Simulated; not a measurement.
Molecular dynamics, with input and output: GaCuSe2 (part 1 of 2)

GaCuSe2 (P4/mmm, 16 atoms in the cell), computed with DFT, r2SCAN, plane waves, PAW.

The structure was built on a prototype by a generator; it need not be a known phase. The run did not end well. The geometry comes from this level: r2SCAN. It belongs to a series of runs on one base structure; here: nve at 1300 K. Figures and captions count atoms from 1; the log counts them from 0 in places.

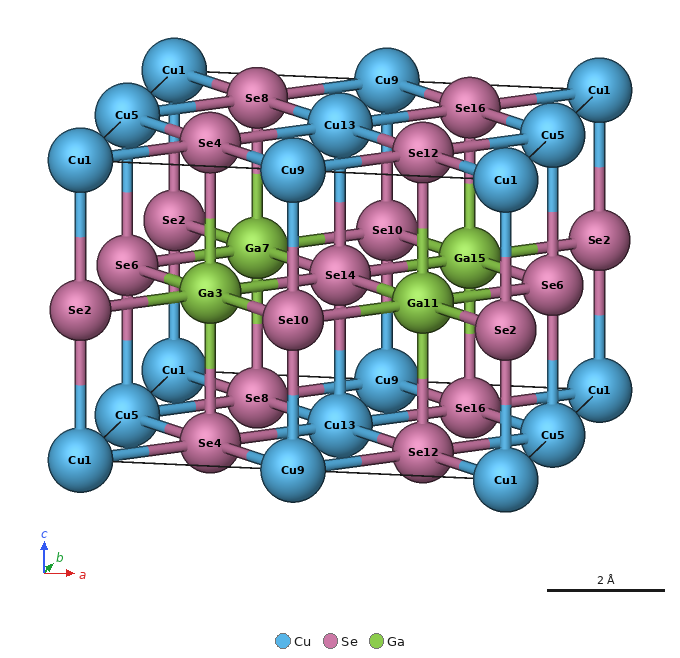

Figure 1. The structure as given in the input (ball-and-stick view of the cell of the calculation, seen slightly off an axis; atoms are numbered from 1 in the order of the input). An atom can appear more than once, as a periodic image.

Input file:
```yaml
crystal:
  lattice:
    - [7.4591430226, 0.0, 0.0]
    - [0.0, 7.4591430226, 0.0]
    - [0.0, 0.0, 5.2545561345]
  atoms:
    - { symbol: Cu, position: [0.0, 0.0, 0.0] }
    - { symbol: Se, position: [0.0, 0.0, 0.5] }
    - { symbol: Ga, position: [0.25, 0.25, 0.5] }
    - { symbol: Se, position: [0.25, 0.25, 0.0] }
    - { symbol: Cu, position: [0.0, 0.5, 0.0] }
    - { symbol: Se, position: [0.0, 0.5, 0.5] }
    - { symbol: Ga, position: [0.25, 0.75, 0.5] }
    - { symbol: Se, position: [0.25, 0.75, 0.0] }
    - { symbol: Cu, position: [0.5, 0.0, 0.0] }
    - { symbol: Se, position: [0.5, 0.0, 0.5] }
    - { symbol: Ga, position: [0.75, 0.25, 0.5] }
    - { symbol: Se, position: [0.75, 0.25, 0.0] }
    - { symbol: Cu, position: [0.5, 0.5, 0.0] }
    - { symbol: Se, position: [0.5, 0.5, 0.5] }
    - { symbol: Ga, position: [0.75, 0.75, 0.5] }
    - { symbol: Se, position: [0.75, 0.75, 0.0] }
kpoints:
  mp_grid: { grid: [2, 2, 4] }
hamiltonian:
  xc: r2scan
scf:
  occupations: { method: fermi_dirac, width: 0.112 }
md:
  ensemble: nve
  temperature: 1300
  timestep: 3.0
  n_steps: 40
  initial_velocities: maxwell_boltzmann
  seed: 5660
```

Run on 4 threads of Arm Neoverse V1, 112 GiB of memory available, shared host.

Run as:
```bash
dft run input.yaml --threads 4 --pin off --max-ram 3686MiB --backend cpu --events-out ev --progress --plain --runs-dir out
```

Log:
```
Warning: md: disabling space-group detection — thermal motion breaks the input geometry's symmetry, so no spatial operation reduces the k-mesh or symmetrises the density; time reversal is kept, so that k and −k are solved as one point where they differ and the mesh holds both, and exact exchange and, on two spinor components, a DFT+U term hold to it where the run has them: on two components no moment then forms, and a state that bears one, which a typed moment (crystal.atoms[].spin; refused beside efield: under a hybrid functional) reaches, can lie lower, under hf by electronvolts; crystal.symmetry.detect: false (a key that needs symmetry detection or time reversal refuses this as the deck is read) with time_reversal: false beside it drops time reversal too
band count auto-derived: 155 (N_el = 256.0; filled up to band 128; 154 by the electrons, moments and atoms)
Engine: dft, aarch64-unknown-linux-gnu
Pseudopotentials: kind: paw
Pseudopotential: Cu, paw, valence charge 19, recommended cutoff 500 eV (meta_gga), Cu.paw
Pseudopotential: Se, paw, valence charge 16, recommended cutoff 500 eV (meta_gga), Se.paw
Pseudopotential: Ga, paw, valence charge 13, recommended cutoff 500 eV (meta_gga), Ga.paw
Functional definition: r2SCAN
  parameter k0 = 0.174
  parameter k1 = 0.065
  parameter a1 = 4.9479
  exchange = r2scan_x(k0 = k0, k1 = k1, a1 = a1)
  correlation = r2scan_c
Crystal: 16 atoms, lattice volume = 292.357 Å³
Basis set: ecut = 500 eV, 7419 PW (Γ), exchange–correlation on 240×240×160 points (64 copies of the dense FFT grid, shifted against one another)
Bands: 155, of which v1, the nominal top of the filled ones, is band 128 counted from 1 (127 counted from 0)
Symmetry: 1 space group operations
k-points: 12 of 16 (time reversal used)
Non-local potential: Cu, projectors of the file, l = 0: 3, l = 1: 2, l = 2: 3, l = 3: 1
Non-local potential: Se, projectors of the file, l = 0: 2, l = 1: 2, l = 2: 3, l = 3: 1
Non-local potential: Ga, projectors of the file, l = 0: 2, l = 1: 2, l = 2: 3, l = 3: 1
PAW form: soft (Blöchl's): semilocal exchange-correlation on the pseudo side does not see the compensation charge
PAW frozen core: Cu, regenerated for the run's functional (the file was generated under x = pbe(κ = 0.804, μ = 0.2195149727645171), c = pbe(β = 0.06672455060314922))
PAW frozen core: Se, regenerated for the run's functional (the file was generated under x = pbe(κ = 0.804, μ = 0.2195149727645171), c = pbe(β = 0.06672455060314922))
PAW frozen core: Ga, regenerated for the run's functional (the file was generated under x = pbe(κ = 0.804, μ = 0.2195149727645171), c = pbe(β = 0.06672455060314922))
PAW one-centre angular grid: Cu, 590 points (default); XC on 160 Gauss nodes
PAW one-centre angular grid: Se, 590 points (default); XC on 160 Gauss nodes
PAW one-centre angular grid: Ga, 590 points (default); XC on 160 Gauss nodes
Initial density: superposition of atomic densities (neutral atoms: chi_scale 0, normalization atom), corrected by the library's trained network
Initial wavefunctions: pseudopotential atomic-orbital guess
Functional: x = r2scan, c = r2scan; τ floored in thin density (d = 2e-4 eV/Å³)
SCF iter   1: F=—  HF=-85515.560454 eV  |F-HF|=—  |Δ(HF+E_count)|=         —  Δρ=2.27e-2  dr2=8.96e-1  dr2_τ=2.37e-2  ethr=1.77e-3  ⟨swp⟩=5.0  Hψ=6024  notcnv=0  defer=20
preconditioner: auto → Kerker (q_TF=auto, 2.669 Å⁻¹)  [metal: Δε(μ)=0.104 eV  Ē_g=13.238 eV  σ=0.112 eV  W_gap=0.23  n_scr=96 (ndim 8)  ℏωp=26.1 eV  f_vac=0.006  D(μ)=6.55/eV (n_scr^D=38)]
SCF iter   2: F=—  HF=-85515.687547 eV  |F-HF|=—  |Δ(HF+E_count)|=   1.27e-1  Δρ=1.36e-2  dr2=3.69e-1  dr2_τ=6.70e-3  ethr=3.50e-4  ⟨swp⟩=2.0  Hψ=3824  notcnv=0  defer=184
SCF iter   3: F=—  HF=-85515.596998 eV  |F-HF|=—  |Δ(HF+E_count)|=   9.05e-2  Δρ=6.85e-3  dr2=1.00e-1  dr2_τ=8.53e-4  ethr=1.44e-4  ⟨swp⟩=2.0  Hψ=3324  notcnv=0  defer=184
SCF iter   4: F=—  HF=-85515.585798 eV  |F-HF|=—  |Δ(HF+E_count)|=   1.12e-2  Δρ=1.70e-3  dr2=8.87e-3  dr2_τ=1.50e-4  ethr=3.92e-5  ⟨swp⟩=1.8  Hψ=2179  notcnv=0  defer=184
SCF iter   5: F=—  HF=-85515.585394 eV  |F-HF|=—  |Δ(HF+E_count)|=   4.03e-4  Δρ=1.17e-3  dr2=4.12e-3  dr2_τ=3.40e-5  ethr=3.47e-6  ⟨swp⟩=2.0  Hψ=2540  notcnv=0  defer=184
SCF iter   6: F=—  HF=-85515.585938 eV  |F-HF|=—  |Δ(HF+E_count)|=   5.44e-4  Δρ=5.46e-4  dr2=9.78e-4  dr2_τ=1.17e-5  ethr=1.61e-6  ⟨swp⟩=2.0  Hψ=2251  notcnv=0  defer=184
SCF iter   7: F=—  HF=-85515.585698 eV  |F-HF|=—  |Δ(HF+E_count)|=   2.40e-4  Δρ=1.85e-4  dr2=9.09e-5  dr2_τ=9.58e-7  ethr=3.82e-7  ⟨swp⟩=2.0  Hψ=3011  notcnv=0  defer=184
SCF iter   8: F=—  HF=-85515.585765 eV  |F-HF|=—  |Δ(HF+E_count)|=   6.69e-5  Δρ=3.88e-4  dr2=3.37e-4  dr2_τ=1.32e-6  ethr=3.55e-8  ⟨swp⟩=2.0  Hψ=3225  notcnv=0  defer=184
SCF iter   9: F=—  HF=-85515.585731 eV  |F-HF|=—  |Δ(HF+E_count)|=   3.37e-5  Δρ=7.76e-5  dr2=1.95e-5  dr2_τ=1.79e-7  ethr=3.55e-8  ⟨swp⟩=2.0  Hψ=3193  notcnv=0  defer=184
SCF iter  10: F=—  HF=-85515.585628 eV  |F-HF|=—  |Δ(HF+E_count)|=   1.03e-4  Δρ=7.79e-5  dr2=1.45e-5  dr2_τ=6.64e-8  ethr=7.61e-9  ⟨swp⟩=2.0  Hψ=3101  notcnv=0  defer=184
SCF iter  11: F=—  HF=-85515.585629 eV  |F-HF|=—  |Δ(HF+E_count)|=   7.28e-7  Δρ=8.48e-5  dr2=1.64e-5  dr2_τ=6.82e-8  ethr=5.65e-9  ⟨swp⟩=2.0  Hψ=3190  notcnv=0  defer=184
SCF iter  12: F=—  HF=-85515.585627 eV  |F-HF|=—  |Δ(HF+E_count)|=   1.91e-6  Δρ=1.99e-5  dr2=1.14e-6  dr2_τ=9.85e-9  ethr=5.65e-9  ⟨swp⟩=2.0  Hψ=2030  notcnv=0  defer=184
SCF iter  13: F=—  HF=-85515.585627 eV  |F-HF|=—  |Δ(HF+E_count)|=   2.25e-8  Δρ=7.20e-6  dr2=1.57e-7  dr2_τ=1.37e-9  ethr=4.47e-10  ⟨swp⟩=2.0  Hψ=2066  notcnv=0  defer=184
SCF iter  14: F=—  HF=-85515.585627 eV  |F-HF|=—  |Δ(HF+E_count)|=   1.40e-8  Δρ=4.70e-6  dr2=4.57e-8  dr2_τ=3.67e-10  ethr=6.13e-11  ⟨swp⟩=2.0  Hψ=2217  notcnv=0  defer=184
SCF iter  15: F=—  HF=-85515.585627 eV  |F-HF|=—  |Δ(HF+E_count)|=   1.34e-8  Δρ=7.47e-6  dr2=1.23e-7  dr2_τ=4.87e-10  ethr=6.25e-12  ⟨swp⟩=4.0  Hψ=6368  notcnv=0  recentre
SCF iter  16: F=-85515.585627 eV  HF=-85515.585627 eV  |F-HF|=8.73e-11  |Δ(HF+E_count)|=   1.35e-8  Δρ=9.10e-7  dr2=2.31e-9  dr2_τ=2.10e-11  ethr=6.25e-12  ⟨swp⟩=2.0  Hψ=6563  notcnv=0
SCF 1 converged in 16 iterations: F = -85515.585627 eV  dr2 = 2.31e-9
  greatest PAW one-centre occupation: 1.000 electrons in one spin orbital (limit 2), on the Cu atom at site 12 (counted from 0), in its partial waves of l = 0
md step     0: t =     0.00 fs  T =  1300.0 K  F+E_penalty+E_count = -85515.58562675 eV  E_kin = 2.520570 eV  conserved = -85513.06505677 eV  (16 SCF iters)
Initial density: handed on by an earlier stage of this run
Initial wavefunctions: those handed on with the density
iter 1 solved again at ethr=7.68e-6 eV; its pass at ethr=3.10e-3 eV (dr2=1.96e-2 eV) is discarded
SCF iter   1: F=—  HF=-85515.500890 eV  |F-HF|=—  |Δ(HF+E_count)|=         —  Δρ=2.81e-3  dr2=2.19e-2  dr2_τ=1.15e-1  ethr=7.68e-6  ⟨swp⟩=2.7  Hψ=7768  notcnv=0
preconditioner: auto → Kerker (q_TF=auto, 2.669 Å⁻¹)  [metal: Δε(μ)=0.006 eV  Ē_g=13.114 eV  σ=0.112 eV  W_gap=0.01  n_scr=96 (ndim 8)  ℏωp=26.1 eV  f_vac=0.008  D(μ)=6.48/eV (n_scr^D=38)]
SCF iter   2: F=—  HF=-85515.574423 eV  |F-HF|=—  |Δ(HF+E_count)|=   7.35e-2  Δρ=1.83e-3  dr2=6.10e-3  dr2_τ=9.34e-5  ethr=7.68e-6  ⟨swp⟩=2.0  Hψ=3594  notcnv=0
SCF iter   3: F=—  HF=-85515.575257 eV  |F-HF|=—  |Δ(HF+E_count)|=   8.34e-4  Δρ=2.39e-3  dr2=1.33e-2  dr2_τ=5.37e-5  ethr=2.38e-6  ⟨swp⟩=2.0  Hψ=3402  notcnv=0
SCF iter   4: F=—  HF=-85515.573927 eV  |F-HF|=—  |Δ(HF+E_count)|=   1.33e-3  Δρ=4.31e-4  dr2=5.54e-4  dr2_τ=2.12e-5  ethr=2.38e-6  ⟨swp⟩=2.0  Hψ=3387  notcnv=0
SCF iter   5: F=—  HF=-85515.574006 eV  |F-HF|=—  |Δ(HF+E_count)|=   7.87e-5  Δρ=1.84e-4  dr2=1.32e-4  dr2_τ=8.88e-7  ethr=2.17e-7  ⟨swp⟩=2.0  Hψ=2848  notcnv=0
SCF iter   6: F=—  HF=-85515.574043 eV  |F-HF|=—  |Δ(HF+E_count)|=   3.72e-5  Δρ=3.12e-4  dr2=2.10e-4  dr2_τ=1.04e-6  ethr=5.17e-8  ⟨swp⟩=2.0  Hψ=3400  notcnv=0
SCF iter   7: F=—  HF=-85515.574016 eV  |F-HF|=—  |Δ(HF+E_count)|=   2.69e-5  Δρ=5.83e-5  dr2=1.27e-5  dr2_τ=9.88e-8  ethr=5.17e-8  ⟨swp⟩=2.0  Hψ=3387  notcnv=0
SCF iter   8: F=—  HF=-85515.573901 eV  |F-HF|=—  |Δ(HF+E_count)|=   1.15e-4  Δρ=5.42e-5  dr2=8.69e-6  dr2_τ=3.89e-8  ethr=4.96e-9  ⟨swp⟩=2.0  Hψ=3327  notcnv=0
SCF iter   9: F=—  HF=-85515.573902 eV  |F-HF|=—  |Δ(HF+E_count)|=   7.54e-7  Δρ=5.01e-5  dr2=6.66e-6  dr2_τ=3.12e-8  ethr=3.39e-9  ⟨swp⟩=2.0  Hψ=3375  notcnv=0
SCF iter  10: F=—  HF=-85515.573901 eV  |F-HF|=—  |Δ(HF+E_count)|=   6.23e-7  Δρ=1.81e-5  dr2=1.04e-6  dr2_τ=5.45e-9  ethr=2.60e-9  ⟨swp⟩=2.0  Hψ=2220  notcnv=0
SCF iter  11: F=—  HF=-85515.573901 eV  |F-HF|=—  |Δ(HF+E_count)|=   5.11e-8  Δρ=1.34e-5  dr2=5.12e-7  dr2_τ=2.67e-9  ethr=4.08e-10  ⟨swp⟩=2.0  Hψ=3362  notcnv=0
SCF iter  12: F=—  HF=-85515.573901 eV  |F-HF|=—  |Δ(HF+E_count)|=   1.22e-9  Δρ=5.27e-6  dr2=1.34e-7  dr2_τ=1.03e-9  ethr=2.00e-10  ⟨swp⟩=2.0  Hψ=2130  notcnv=0
SCF iter  13: F=—  HF=-85515.573901 eV  |F-HF|=—  |Δ(HF+E_count)|=   5.20e-8  Δρ=9.16e-6  dr2=1.97e-7  dr2_τ=8.09e-10  ethr=5.22e-11  ⟨swp⟩=2.0  Hψ=3384  notcnv=0
SCF iter  14: F=—  HF=-85515.573901 eV  |F-HF|=—  |Δ(HF+E_count)|=   1.87e-8  Δρ=3.32e-6  dr2=2.77e-8  dr2_τ=1.43e-10  ethr=5.22e-11  ⟨swp⟩=2.0  Hψ=3383  notcnv=0
SCF iter  15: F=-85515.573901 eV  HF=-85515.573901 eV  |F-HF|=1.14e-8  |Δ(HF+E_count)|=  6.40e-10  Δρ=2.39e-6  dr2=1.48e-8  dr2_τ=8.25e-11  ethr=6.25e-12  ⟨swp⟩=3.2  Hψ=4993  notcnv=0
SCF 2 converged in 15 iterations: F = -85515.573901 eV  dr2 = 1.48e-8
md step     1: t =     3.00 fs  T =  1293.9 K  F+E_penalty+E_count = -85515.57390103 eV  E_kin = 2.508832 eV  conserved = -85513.06506932 eV  (15 SCF iters)
[... from here on the SCF iterations and repeated set-up lines of each step are left out, up to the last step ...]
SCF 3 converged in 14 iterations: F = -85515.538691 eV  dr2 = 7.06e-9
md step     2: t =     6.00 fs  T =  1275.8 K  F+E_penalty+E_count = -85515.53869136 eV  E_kin = 2.473616 eV  conserved = -85513.06507546 eV  (14 SCF iters)
SCF 4 converged in 15 iterations: F = -85515.480117 eV  dr2 = 1.47e-8
md step     3: t =     9.00 fs  T =  1245.6 K  F+E_penalty+E_count = -85515.48011713 eV  E_kin = 2.415048 eV  conserved = -85513.06506932 eV  (15 SCF iters)
SCF 5 converged in 16 iterations: F = -85515.398611 eV  dr2 = 1.54e-8
md step     4: t =    12.00 fs  T =  1203.6 K  F+E_penalty+E_count = -85515.39861105 eV  E_kin = 2.333570 eV  conserved = -85513.06504066 eV  (16 SCF iters)
SCF 6 converged in 9 iterations: F = -85515.295060 eV  dr2 = 4.80e-9
md step     5: t =    15.00 fs  T =  1150.2 K  F+E_penalty+E_count = -85515.29506005 eV  E_kin = 2.230082 eV  conserved = -85513.06497827 eV  (9 SCF iters)
SCF 7 converged in 6 iterations: F = -85515.170964 eV  dr2 = 5.37e-9
md step     6: t =    18.00 fs  T =  1086.2 K  F+E_penalty+E_count = -85515.17096404 eV  E_kin = 2.106093 eV  conserved = -85513.06487108 eV  (6 SCF iters)
SCF 8 converged in 4 iterations: F = -85515.028592 eV  dr2 = 1.50e-8
md step     7: t =    21.00 fs  T =  1012.9 K  F+E_penalty+E_count = -85515.02859188 eV  E_kin = 1.963882 eV  conserved = -85513.06470947 eV  (4 SCF iters)
SCF 9 converged in 6 iterations: F = -85514.871110 eV  dr2 = 1.48e-8
md step     8: t =    24.00 fs  T =   931.8 K  F+E_penalty+E_count = -85514.87110958 eV  E_kin = 1.806628 eV  conserved = -85513.06448151 eV  (6 SCF iters)
SCF 10 converged in 6 iterations: F = -85514.702648 eV  dr2 = 1.33e-8
md step     9: t =    27.00 fs  T =   845.0 K  F+E_penalty+E_count = -85514.70264835 eV  E_kin = 1.638462 eV  conserved = -85513.06418677 eV  (6 SCF iters)
SCF 11 converged in 9 iterations: F = -85514.528280 eV  dr2 = 1.06e-8
md step    10: t =    30.00 fs  T =   755.3 K  F+E_penalty+E_count = -85514.52828049 eV  E_kin = 1.464444 eV  conserved = -85513.06383657 eV  (9 SCF iters)
SCF 12 converged in 5 iterations: F = -85514.353868 eV  dr2 = 8.17e-9
md step    11: t =    33.00 fs  T =   665.5 K  F+E_penalty+E_count = -85514.35386844 eV  E_kin = 1.290420 eV  conserved = -85513.06344891 eV  (5 SCF iters)
SCF 13 converged in 4 iterations: F = -85514.185781 eV  dr2 = 7.00e-9
md step    12: t =    36.00 fs  T =   579.1 K  F+E_penalty+E_count = -85514.18578080 eV  E_kin = 1.122728 eV  conserved = -85513.06305286 eV  (4 SCF iters)
SCF iter   1: F=—  HF=-85514.030477 eV  |F-HF|=—  |Δ(HF+E_count)|=         —  Δρ=6.95e-5  dr2=7.61e-6  dr2_τ=1.85e-5  ethr=3.79e-9  ⟨swp⟩=4.6  Hψ=5818  notcnv=0  defer=177
preconditioner: auto → LDOS  [metal: Δε(μ)=0.025 eV  Ē_g=13.132 eV  σ=0.112 eV  W_gap=0.06  n_scr=96 (ndim 8)  ℏωp=26.1 eV  f_vac=0.011  D(μ)=6.85/eV (n_scr^D=38)  β→1.0]
SCF iter   2: F=—  HF=-85514.030489 eV  |F-HF|=—  |Δ(HF+E_count)|=   1.18e-5  Δρ=1.80e-5  dr2=1.01e-6  dr2_τ=1.09e-8  ethr=2.97e-9  ⟨swp⟩=2.0  Hψ=3699  notcnv=0  defer=175
SCF iter   3: F=—  HF=-85514.030489 eV  |F-HF|=—  |Δ(HF+E_count)|=   1.64e-7  Δρ=7.85e-6  dr2=1.37e-7  dr2_τ=1.95e-9  ethr=3.96e-10  ⟨swp⟩=2.0  Hψ=2557  notcnv=0  defer=175
SCF iter   4: F=—  HF=-85514.030489 eV  |F-HF|=—  |Δ(HF+E_count)|=   3.24e-8  Δρ=2.96e-6  dr2=1.93e-8  dr2_τ=2.19e-10  ethr=5.36e-11  ⟨swp⟩=2.0  Hψ=3179  notcnv=0  defer=175
SCF iter   5: F=-85514.030489 eV  HF=-85514.030489 eV  |F-HF|=7.42e-9  |Δ(HF+E_count)|=   1.67e-9  Δρ=1.81e-6  dr2=6.86e-9  dr2_τ=4.98e-11  ethr=6.25e-12  ⟨swp⟩=4.0  Hψ=6273  notcnv=0
SCF 14 converged in 5 iterations: F = -85514.030489 eV  dr2 = 6.86e-9
md step    13: t =    39.00 fs  T =   499.2 K  F+E_penalty+E_count = -85514.03048877 eV  E_kin = 0.967812 eV  conserved = -85513.06267690 eV  (5 SCF iters)
SCF iter   1: F=—  HF=-85513.894175 eV  |F-HF|=—  |Δ(HF+E_count)|=         —  Δρ=5.15e-5  dr2=3.65e-6  dr2_τ=1.37e-5  ethr=2.97e-8  ⟨swp⟩=2.6  Hψ=4094  notcnv=0  defer=117
```

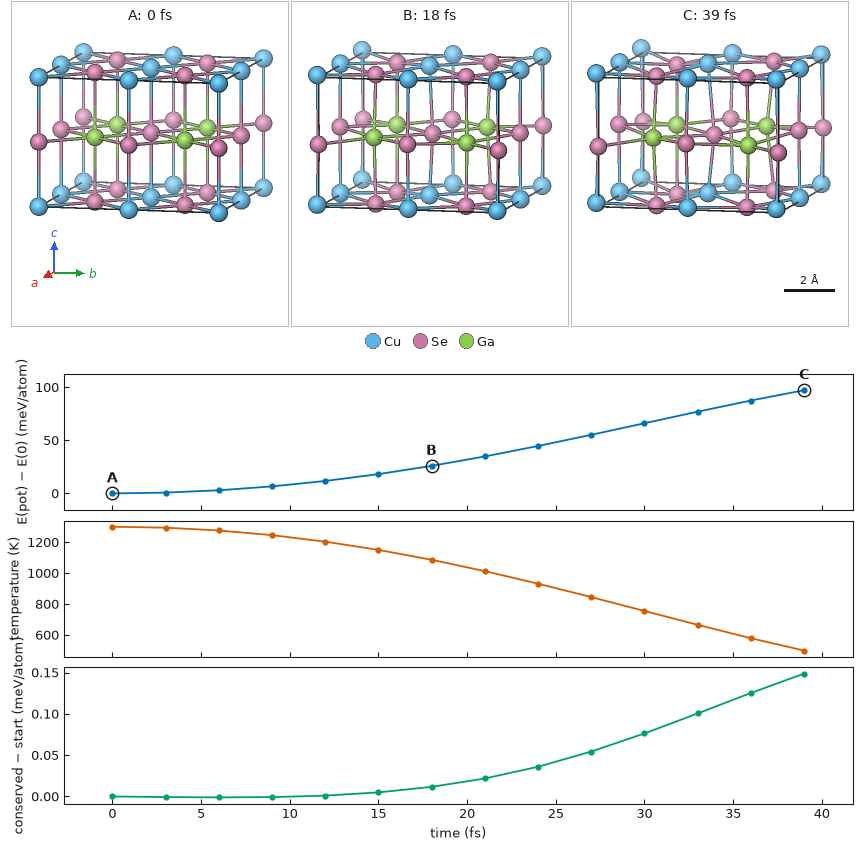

Figure 2. Frames of the molecular dynamics (ball-and-stick, simulation cell, seen slightly off an axis) above the curves, on which the letters mark them. The trajectory kept here has 14 frames over 39 fs. The temperature starts at 1300 K, ranges from 499 to 1300 K and averages 756 K over the second half. The potential energy ends 97.2 meV/atom above its first value. The conserved quantity stays within 0.15 meV/atom. With the common drift removed, the root-mean-square displacement is 0.22 Å, and Se8 has moved furthest (0.38 Å).

```
preconditioner: auto → LDOS  [metal: Δε(μ)=0.010 eV  Ē_g=13.123 eV  σ=0.112 eV  W_gap=0.02  n_scr=96 (ndim 8)  ℏωp=26.1 eV  f_vac=0.012  D(μ)=6.96/eV (n_scr^D=46)  β→1.0]
Step cancelled. What follows is not a result of the run: it is the report of the last solve that finished, which converged after 5 SCF iterations.
Free energy (F): -85514.030489 eV
Harris-Foulkes:  -85514.030489 eV  (|F-HF|=7.42e-9)
Internal energy: -85513.750104 eV  (E = F + TS)
E sigma→0 (E₀):  -85513.890296 eV
Entropy (-TS):   -0.280385 eV (-17.524 meV/atom)
Fermi energy:    11.179562 eV
--- Per-component energies (eV) ---
  E_band       = -4845.263799
  E_kinetic    = 2616.557707
  E_local      = -44632.018229  (includes V_loc(G=0)·N_el)
  E_nonlocal   = -1433.656235
  E_hartree    = 21079.995723
  E_xc         = -1369.011689
  E_vxc        = -1576.499361  (∫ρ·V_xc dr)
  E_paw        = -30159.419980  (= ΣΔE_a)
  E_vpaw       = -2066.881919  (= ΣTr[D̂ρ^β])
  E_aug_tail   = -0.001247  (compensation charges beyond the density's cutoff)
  E_vtau       = 87.238948  (kinetic-family band-sum trace: ∫τ·v_τ [+ j·A + Jᵃ·Aᵃ] dr)
  E_ewald      = -31598.261281
  E_core_change = -17.934873  (= ΣΔE_core)
  E_smearing   = -0.280385  (= −TS)
  E_closure    = 0.000000  (closes the sum)
  Σ components = -85514.030489   (vs F -85514.030489, Δ=0.00e0)
--- Forces (eV/Å), atoms counted from 1 ---
  atom   1  Cu     0.31002843     1.66239326    -0.93217647
  atom   2  Se     0.37655411     0.57800950     1.25011814
  atom   3  Ga    -0.70019531     0.11177729    -0.61680572
  atom   4  Se    -0.88240608    -0.41650533     1.28241099
  atom   5  Cu     0.17641759     0.01328039    -0.20290714
  atom   6  Se     0.05078438     0.39144380    -0.28125025
  atom   7  Ga    -0.27033839    -0.11877212     0.02699140
  atom   8  Se     1.39978749    -1.08076081    -0.19394806
  atom   9  Cu    -0.52329941    -0.05748383    -0.07474262
  atom  10  Se    -0.88388232    -0.01255276    -0.89339936
  atom  11  Ga     0.54233464     0.45925424    -0.27235789
  atom  12  Se     0.98736923     0.18470871     1.11484764
  atom  13  Cu     0.40279279     0.64811479    -0.38206866
  atom  14  Se     0.18872564    -0.19270032     0.07185808
  atom  15  Ga     0.47060611    -0.88794430     0.18535660
  atom  16  Se    -1.64525933    -1.28227940    -0.08191657
  max |Σ_I F_I| component: 1.96e-5 eV/Å
End of that report.
Error: SIGTERM received: cancelled by the caller after 1 completed SCF iterations
```

The r2SCAN dynamics run behind this (16 atoms in its input) was stopped at its time limit after 7.6 min of wall time on 4 threads of Arm Neoverse V1. The machine was shared, so the time is rough. The program was a development build.
